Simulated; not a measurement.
Input

```
crystal:
  lattice:
    - [0.0, 2.7124, 2.7124]
    - [2.7124, 0.0, 2.7124]
    - [2.7124, 2.7124, 0.0]
  atoms:
    - { symbol: Se, position: [0.0, 0.0, 0.0] }
    - { symbol: Cu, position: [0.25, 0.25, 0.25] }
    - { symbol: Cu, position: [0.75, 0.75, 0.75] }
basis:
  ecutwfc: 420
kpoints:
  mp_grid: { grid: [14, 14, 14] }
hamiltonian:
  xc: lda
scf:
  occupations: { method: fermi_dirac, width: 0.15 }
output:
  forces: true
  stress: true
  eigenvalues: true
  write_density: true
  write_potential: true
  elf: true
  volumetric_format: npy
```

Run with:

```sh
dft run input.yaml --threads 1 --pin off --max-ram 1228MiB --backend cpu --events-out ev --progress --plain --runs-dir out
```

Below, planes, directions and counts refer to the conventional cell (a = 5.42 Å, b = 5.42 Å, c = 5.42 Å, α = 90.00°, β = 90.00°, γ = 90.00°).

Space group Fm-3m; a generated structure, not necessarily the stable one; changed on purpose from its base cell (volume × 0.884 of the coarse rest volume); computed pressure about 19 GPa in this cell; computed without spin polarisation.

Theory: DFT LDA, scalar-relativistic, plane waves, PAW.

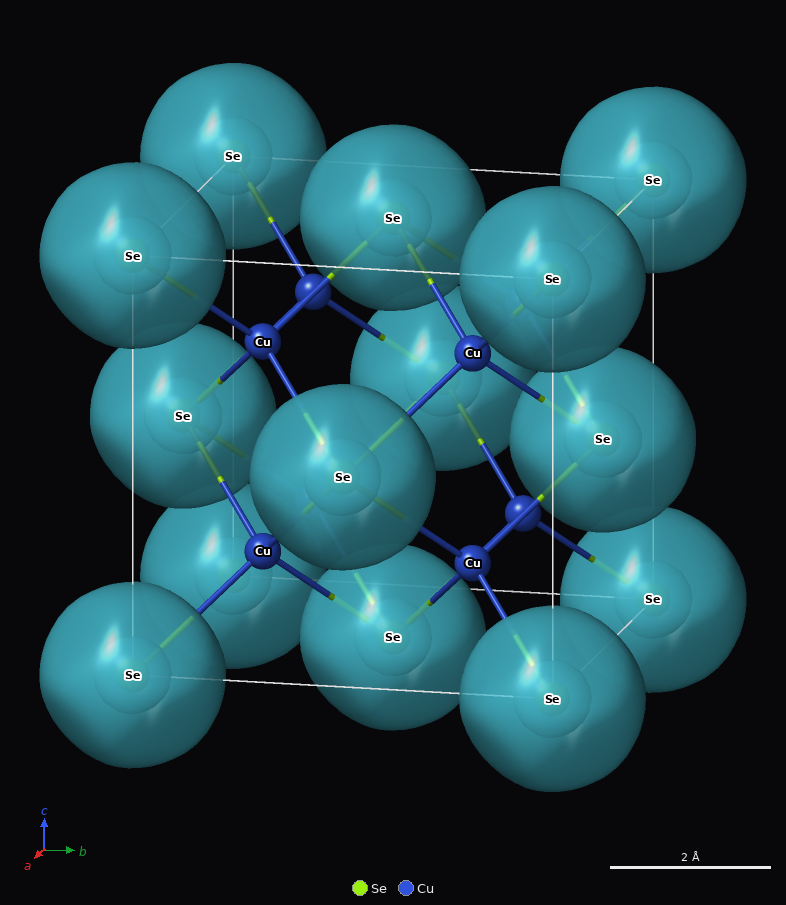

Cu2Se. Isosurface of the ELF at 0.55 (cyan), seen slightly off an axis. Core shells and regions of very low density are left out. Sticks mark near contacts.

In a PAW calculation such maps are meaningful between the atoms, not at the nuclei.

What do the ELF domains correspond to?

Answer. The surface consists of four regions wrapped around Se (the valence shell of each), counted in one cell of 12 atoms. Any copies at cell faces, edges or corners count once. Along the contacts the grid gives the following. Cu–Se (2.35 Å): the ELF is about 0.40 at the midpoint.

Cost: the LDA single point behind this (3 atoms in its input) took 8.8 s (wall time) on one thread (processor not recorded). The program was a development build.
